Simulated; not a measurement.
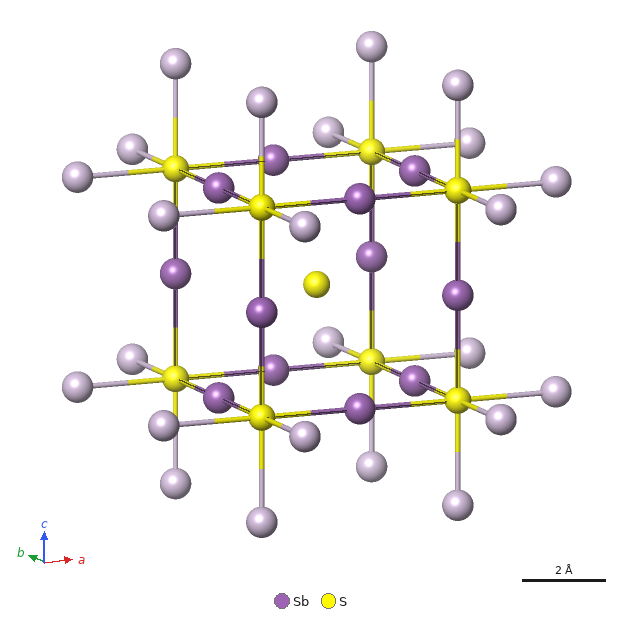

This ball-and-stick model is shown slightly off an axis. The conventional unit cell is outlined; an atom on or near a face, edge or corner is repeated at each equivalent position. Periodic images bonded to atoms of the box are shown as well, in fainter colours. Cell: a = 5.20 Å, b = 5.20 Å, c = 5.20 Å, α = 90.00°, β = 90.00°, γ = 90.00°.

The structure comes from a random cell made by a generator, so it need not be a real form of the compound. Earlier steps of the study, as a rule a relaxation of our own, may have changed the cell and positions, so they can lie some per cent off the listed ones. A calculation with the program used it as input.

Q: Summary of the structure:

A: Formula: Sb3S2. The symmetry is that of Pm-3m (No. 221), on a primitive cubic lattice. In the cell are 3 Sb, 2 S, which makes 1 formula unit. The Sb atoms are each bonded to two S in a linear arrangement at about 2.6 Å. S takes two kinds of site: 1b with no bonds drawn; 1a with six Sb in an octahedral arrangement at about 2.6 Å. The bonds build a three-dimensional framework; some S atoms get no bond from the drawing's distance rule.

Level of theory and settings: unnamed code, DFT PBE, scalar-relativistic, plane waves, PAW, plane-wave cutoff 420 eV, an 8×8×8 grid in reciprocal space, Gaussian smearing of 0.1 eV, no spin polarisation.

Q: Classify it as metallic or gapped, with the value.

A: No gap: in this calculation bands cross the Fermi level.

Q: List the Bader charges.

A: Sb +0.56 e; S -1.05 to -0.63 e.

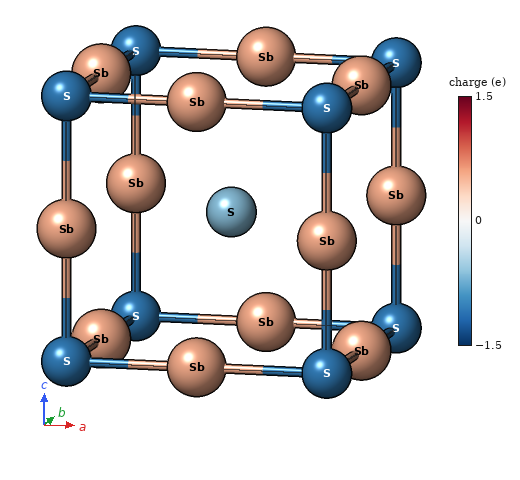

The atoms coloured by those charges. The run's cell of 5 atoms is drawn.

Q: Can this geometry be taken as optimised?

A: Yes. All forces vanish to within 0.01 eV/Å. The pressure is 0.0 GPa, close to zero.

The PBE single point behind this (5 atoms in its input) took 68 s (wall time) on one thread of Arm Neoverse V2, with a peak memory of 0.54 GiB. The command was `dft run input.yaml --threads 1 --pin off --max-ram 2560MiB --backend cpu --events-out ev --progress --plain --runs-dir out`. The host was shared, so the time is rough. The program was a development build.
